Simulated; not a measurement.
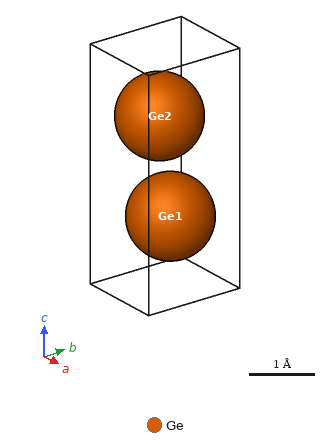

Figure 1. The starting structure (spheres-only view of the cell of the calculation, seen slightly off an axis; atoms are numbered from 1 in the order of the input). An atom can appear more than once, as a periodic image.

**Ge: geometry relaxation**

Ge (2 atoms in the cell), computed with DFT, LDA, all-electron LAPW, scalar-relativistic, no spin polarisation.

It belongs to a series of runs on one base structure; here: hcp relaxed under pressure, LAPW. Figures and captions count atoms from 1; the log counts them from 0 in places.

## The input
```yaml
crystal:
  lattice:
    - [2.342400986, 0.0, 0.0]
    - [-1.171200493, 2.0285787598, 0.0]
    - [0.0, 0.0, 3.834049369]
  atoms:
    - { symbol: Ge, position: [0.3333333333, 0.6666666667, 0.25] }
    - { symbol: Ge, position: [0.6666666667, 0.3333333333, 0.75] }
kpoints:
  mp_grid: { grid: [18, 18, 10] }
scf:
  occupations: { method: fermi_dirac, width: 0.1 }
hamiltonian:
  xc: lda
  pseudopotentials: { kind: all_electron, lapw: { basis_error: 0.0005 } }
output:
  forces: true
  stress: true
  eigenvalues: true
relax:
  f_tol: 0.005
  max_steps: 12
  cell: { p_target: 240.0, stress_tol: 0.12 }
```

Launch command:
```bash
dft run input.yaml --threads 1 --pin off --max-ram 3584MiB --backend cpu --events-out ev --progress --plain --runs-dir out
```

## What the program printed
```
The last accepted step is kept in [file] (removed where the run ends without a failure and the disk answers)
LAPW: plane waves up to 10.398 Å⁻¹, error target 5.0e-4 eV per atom; small_component_spin mean_spin; Ge in spheres of 1.136 Å, 22 of its electrons in bands, Dirac shells [] (how accurate: hamiltonian.pseudopotentials.lapw.basis_error, Limitations)
Engine: dft, aarch64-unknown-linux-gnu
Pseudopotentials: kind: all_electron
Pseudopotential: Ge, LAPW, valence charge 22, lapw/all_electron/scalar/gaussian/Ge, Koelling and Harmon's equation, gaussian nucleus
Functional definition: SPW92
  exchange = slater_x
  correlation = pw_c
Crystal: 2 atoms, lattice volume = 18.218 Å³
Basis set: ecut = 411.94125945355717 eV, 337 PW (Γ), exchange–correlation at level 2
Bands: 27, of which v1, the nominal top of the filled ones, is band 22 counted from 1 (21 counted from 0)
Symmetry: 24 space group operations
Space group: P63/mmc (ITA 194), of the structure as read, at distance tolerance 2.6e-5 Å
k-points: 222 of 3240
Non-local potential: Ge, projectors of the file, none
Initial density: superposition of atomic densities (chi_scale 0.1, normalization cell)
Initial wavefunctions: plane waves of lowest kinetic energy (no species holds an atomic orbital)
Functional: x = slater, c = lda
iter 1 solved again at ethr=4.75e-5 eV; its pass at ethr=1.00e-1 eV (dr2=2.09e-2 eV) is discarded
SCF iter   1: F=—  HF=-114066.764632 eV  |F-HF|=—  |Δ(HF+E_count)|=         —  Δρ=1.90e-2  dr2=2.10e-2  ethr=4.75e-5  ⟨swp⟩=3.1  Hψ=42030  notcnv=0
preconditioner: auto → none  [metal: Δε(μ)=0.102 eV  Ē_g=28.685 eV  σ=0.100 eV  W_gap=0.25  n_scr=8 (ndim 8)  ℏωp=46.0 eV  f_vac=0.000  D(μ)=0.43/eV (n_scr^D=2)  sad-step TF]
SCF iter   2: F=—  HF=-114066.642456 eV  |F-HF|=—  |Δ(HF+E_count)|=   1.22e-1  Δρ=1.05e-2  dr2=7.88e-3  ethr=4.75e-5  ⟨swp⟩=2.1  Hψ=16984  notcnv=0
SCF iter   3: F=—  HF=-114066.626687 eV  |F-HF|=—  |Δ(HF+E_count)|=   1.58e-2  Δρ=5.34e-3  dr2=1.97e-3  ethr=1.79e-5  ⟨swp⟩=2.0  Hψ=16686  notcnv=0
iter 4 solved again at ethr=1.23e-7 eV; its pass at ethr=4.47e-6 eV (dr2=5.41e-5 eV) is discarded
SCF iter   4: F=—  HF=-114066.624067 eV  |F-HF|=—  |Δ(HF+E_count)|=   2.62e-3  Δρ=8.30e-4  dr2=5.40e-5  ethr=1.23e-7  ⟨swp⟩=2.0  Hψ=28944  notcnv=0
SCF iter   5: F=—  HF=-114066.624062 eV  |F-HF|=—  |Δ(HF+E_count)|=   5.86e-6  Δρ=2.36e-5  dr2=4.27e-8  ethr=1.23e-7  ⟨swp⟩=2.0  Hψ=16689  notcnv=0
SCF iter   6: F=-114066.624061 eV  HF=-114066.624061 eV  |F-HF|=7.28e-11  |Δ(HF+E_count)|=   5.27e-8  Δρ=1.86e-6  dr2=2.26e-10  ethr=9.69e-11  ⟨swp⟩=2.7  Hψ=17324  notcnv=0
SCF 1 converged in 6 iterations: F = -114066.624061 eV  dr2 = 2.26e-10
relax step   1: F+E_penalty+E_count = -114066.62406147 eV  Δ(F+E_penalty+E_count) = +0.000e0 eV  max|allowed force component| = 1.850e-17 eV/Å  Δτ_max = 0.0000 Å  P = +240.214 GPa  Ω = 18.218 Å³  (6 SCF iters, accepted)
Crystal: 2 atoms, lattice volume = 18.224 Å³
Basis set: ecut = 411.86315961652275 eV, 337 PW (Γ), exchange–correlation at level 2
Initial density: handed on by an earlier stage of this run
Initial wavefunctions: those handed on with the density
iter 1 solved again at ethr=7.41e-11 eV; its pass at ethr=1.00e-1 eV (dr2=3.26e-8 eV) is discarded
SCF iter   1: F=—  HF=-114066.631827 eV  |F-HF|=—  |Δ(HF+E_count)|=         —  Δρ=5.29e-6  dr2=2.07e-9  ethr=7.41e-11  ⟨swp⟩=5.1  Hψ=33593  notcnv=0
preconditioner: auto → none  [metal: Δε(μ)=0.092 eV  Ē_g=29.302 eV  σ=0.100 eV  W_gap=0.22  n_scr=8 (ndim 8)  ℏωp=46.0 eV  f_vac=0.000  D(μ)=0.43/eV (n_scr^D=2)]
SCF iter   2: F=-114066.631827 eV  HF=-114066.631827 eV  |F-HF|=1.94e-9  |Δ(HF+E_count)|=   8.63e-9  Δρ=2.07e-6  dr2=3.01e-10  ethr=4.71e-12  ⟨swp⟩=2.0  Hψ=16694  notcnv=0
SCF 2 converged in 2 iterations: F = -114066.631827 eV  dr2 = 3.01e-10
relax step   2: F+E_penalty+E_count = -114066.63182708 eV  Δ(F+E_penalty+E_count) = -7.766e-3 eV  max|allowed force component| = 9.252e-17 eV/Å  Δτ_max = 0.0000 Å  P = +239.957 GPa  Ω = 18.224 Å³  (2 SCF iters, accepted)
iter 1 solved again at ethr=1.00e-12 eV; its pass at ethr=1.00e-1 eV (dr2=2.80e-10 eV) is discarded
SCF iter   1: F=—  HF=-114066.631827 eV  |F-HF|=—  |Δ(HF+E_count)|=         —  Δρ=2.07e-6  dr2=3.01e-10  ethr=3.25e-12 (applied; sched 1.00e-12)  ⟨swp⟩=3.1  Hψ=29726  notcnv=0  reapply=13
SCF iter   2: F=-114066.631827 eV  HF=-114066.631827 eV  |F-HF|=2.76e-10  |Δ(HF+E_count)|=   1.40e-9  Δρ=9.42e-7  dr2=6.01e-11  ethr=2.32e-12 (applied; sched 1.00e-12)  ⟨swp⟩=2.0  Hψ=16689  notcnv=0
SCF 3 converged in 2 iterations: F = -114066.631827 eV  dr2 = 6.01e-11
relax step   3: F+E_penalty+E_count = -114066.63182710 eV  Δ(F+E_penalty+E_count) = -2.417e-8 eV  max|allowed force component| = 6.476e-17 eV/Å  Δτ_max = 0.0000 Å  P = +239.957 GPa  Ω = 18.224 Å³  stress off target by 4.62e-2 GPa  SCF on the basis re-selected at this cell (its energy is not comparable with the rows above)  (2 SCF iters)
```

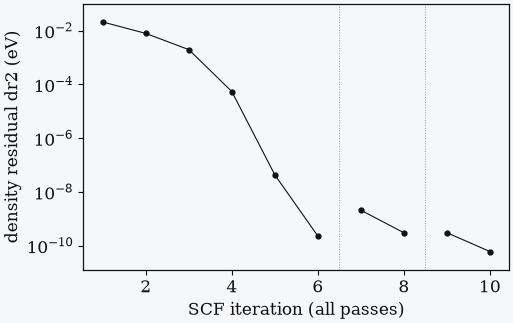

Figure 2. Convergence of the self-consistent field: density residual dr2 against the SCF iteration. The dotted lines part the SCF passes of the relaxation: geometry steps, rejected trials and re-solves on a re-selected basis. The passes take 6, 2 and 2 iterations.

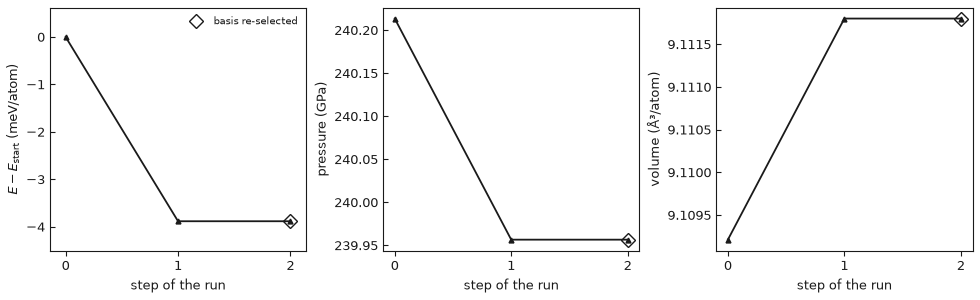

Figure 3. Progress of the relaxation, step by step (the first geometry is step 0 here and step 1 in the log). Over 1 geometry step the energy falls by 3.9 meV per atom. All forces vanish by symmetry, so only the cell relaxes. The pressure goes from 240.21 to 239.96 GPa. The atoms keep their places (all moves are under 0.005 Å). The cell stays as it was. The space group stays P6_3/mmc (No. 194). A last SCF at the same geometry on a re-selected plane-wave basis shifts the energy by next to nothing (0.0 meV per atom). (Atoms are counted from 1 in the order of the input.)

```
basis re-selected at this cell: Δ(F+E_penalty+E_count) = -2.417e-8 eV, ΔP = -0.000 GPa vs the last step (what re-selecting the basis moved, after the strain that the cell walked since its last selection, with what the two solves' SCF thresholds leave and, on support functions, any second-order correction that the steps lacked; it is no measure of the basis error at this ecutwfc). This SCF's stress stands 4.62e-2 GPa from its target on what of the cell is left free (relax.cell.stress_tol is 1.20e-1 GPa) and its largest allowed force component is 6.48e-17 eV/Å (relax.f_tol is 5.00e-3 eV/Å): within both
SCF converged after 2 iterations
Free energy (F): -114066.631827 eV
Harris-Foulkes:  -114066.631827 eV  (|F-HF|=2.76e-10)
Internal energy: -114066.617215 eV  (E = F + TS)
E sigma→0 (E₀):  -114066.624521 eV
Entropy (-TS):   -0.014612 eV (-7.306 meV/atom)
Fermi energy:    30.187264 eV
--- Per-component energies (eV) ---
  E_band       = -1270.333291
  E_kinetic    = 116496.459610
  E_xc         = -4197.114620
  E_electrostatic = -226365.962205  (all electrons and nuclei)
  E_smearing   = -0.014612  (= −TS)
  E_closure    = 0.000000  (closes the sum)
  E_atoms      = -114063.943511  (free atoms, spherical and without spin; not in F)
  Σ components = -114066.631827   (vs F -114066.631827, Δ=0.00e0)
  Basis errors (estimates in eV, not in F): energy 1.1e-4 per atom: plane waves 1.1e-4 (5.7e-5 summed), levels above the bands 3.0e-48, relativity 7.2e-9, radial functions 2.9e-6, core shells 1.2e-11; eigenvalues (radial functions only) 5.5e-7; not estimated: angular momenta, meshes, grids; target (lapw.basis_error) 5.0e-4; muffin-tin radii Ge 1.136 Å
--- Forces (eV/Å), atoms counted from 1 ---
  atom   1  Ge     0.00000000    -0.00000000     0.00000000
  atom   2  Ge    -0.00000000     0.00000000     0.00000000
  max |Σ_I F_I| component: 3.70e-17 eV/Å
--- Stress (GPa, compression-positive) ---
      239.953763       0.000000       0.000000
        0.000000     239.953763       0.000000
        0.000000       0.000000     239.962374
  P = ⅓ Tr σ = 239.9566 GPa (2399.566 kbar)
--- Band table (eV; the first three rows and the last of 222) ---
  k-point 0: bands = ["-134.0837", "-134.0759", "-81.7771", "-81.7338", "-81.7338", "-81.7247", "-81.7247", "-81.7197", "3.2454", "3.5559", "3.6085", "3.6085", "3.6829", "3.6829", "3.8217", "3.8217", "4.2207", "4.2207", "8.0371", "18.2931", "19.7934", "43.0666", "43.0666", "45.4785", "45.4785", "46.1069", "47.8100"]
  k-point 1: bands = ["-134.0835", "-134.0761", "-81.7757", "-81.7336", "-81.7336", "-81.7249", "-81.7249", "-81.7211", "3.2553", "3.5524", "3.5985", "3.5985", "3.6758", "3.6758", "3.8432", "3.8432", "4.2162", "4.2162", "8.1434", "16.8497", "21.4312", "43.1746", "43.1746", "44.9854", "45.5450", "45.5450", "46.6915"]
  k-point 2: bands = ["-134.0830", "-134.0766", "-81.7716", "-81.7329", "-81.7329", "-81.7255", "-81.7255", "-81.7252", "3.2837", "3.5405", "3.5800", "3.5800", "3.6564", "3.6564", "3.8953", "3.8953", "4.2020", "4.2020", "8.4646", "15.0457", "23.8179", "41.8138", "43.4952", "43.4952", "45.7294", "45.7294", "46.6118"]
  k-point 221: bands = ["-134.0738", "-134.0738", "-81.7702", "-81.7702", "-81.7606", "-81.7606", "-81.7337", "-81.7337", "3.3764", "3.3764", "3.6371", "3.6371", "3.8083", "3.8083", "3.8907", "3.8907", "4.2389", "4.2389", "22.4433", "22.4433", "24.1446", "24.1446", "24.6397", "24.6397", "41.4620", "41.4620", "44.7130"]
--- Relaxed structure (2 steps of the walk, 2 accepted, 1 SCFs on fresh bases) ---
  F+E_penalty+E_count = -114066.63182710 eV   max|allowed force component| = 6.476e-17 eV/Å   (the final SCF, on the basis selected at the relaxed cell)
  cell:  # Å, volume = 18.2236 Å³
    - [2.3426091934265085, 0.0, 0.0]
    - [-1.1713045967132543, 2.0287590726463303, 0.0]
    - [0.0, 0.0, 3.8344582800988256]
  atoms:
    - { symbol: Ge, position: [0.33333333333333337, 0.6666666666666667, 0.25] }
    - { symbol: Ge, position: [0.6666666666666667, 0.33333333333333337, 0.75] }
```

## Trajectory as extended XYZ (Å, eV, eV/Å), 3 frames, from step=1 to step=3
```
2
Lattice="2.3424 0.0000 0.0000 -1.1712 2.0286 0.0000 0.0000 0.0000 3.8340" Properties=species:S:1:pos:R:3:forces:R:3 step=1 energy=-114066.62406 pressure_GPa=240.21
Ge    0.0000    1.3524    0.9585    0.0000   0.0000   0.0000
Ge    1.1712    0.6762    2.8755    0.0000   0.0000   0.0000
2
Lattice="2.3426 0.0000 0.0000 -1.1713 2.0288 0.0000 0.0000 0.0000 3.8345" Properties=species:S:1:pos:R:3:forces:R:3 step=2 energy=-114066.63183 pressure_GPa=239.96
Ge    0.0000    1.3525    0.9586    0.0000   0.0000   0.0000
Ge    1.1713    0.6763    2.8758    0.0000   0.0000   0.0000
2
Lattice="2.3426 0.0000 0.0000 -1.1713 2.0288 0.0000 0.0000 0.0000 3.8345" Properties=species:S:1:pos:R:3:forces:R:3 step=3 energy=-114066.63183 pressure_GPa=239.96
Ge    0.0000    1.3525    0.9586    0.0000   0.0000   0.0000
Ge    1.1713    0.6763    2.8758    0.0000   0.0000   0.0000
```

## Key numbers

- outcome: converged
- space group (tolerance 0.01 Å): P6₃/mmc (194)
- electrons in bands: 44
- free energy: −114066.6318 eV
- Fermi energy: 30.187 eV
- pressure: 239.96 GPa
- final volume: 18.22 Å³
- largest force (length of the vector) at the end: under 0.001 eV/Å
- final cell: a = 2.343 Å, b = 2.343 Å, c = 3.834 Å, α = 90.00°, β = 90.00°, γ = 120.00°
- hardware: 1 thread of Arm Neoverse V2, 112 GiB of memory available, shared host
- wall time: 1.7 min
- peak memory: 0.72 GiB

## Notes

The cell was relaxed to the target pressure of the input; what is minimised is then the enthalpy E + pV.
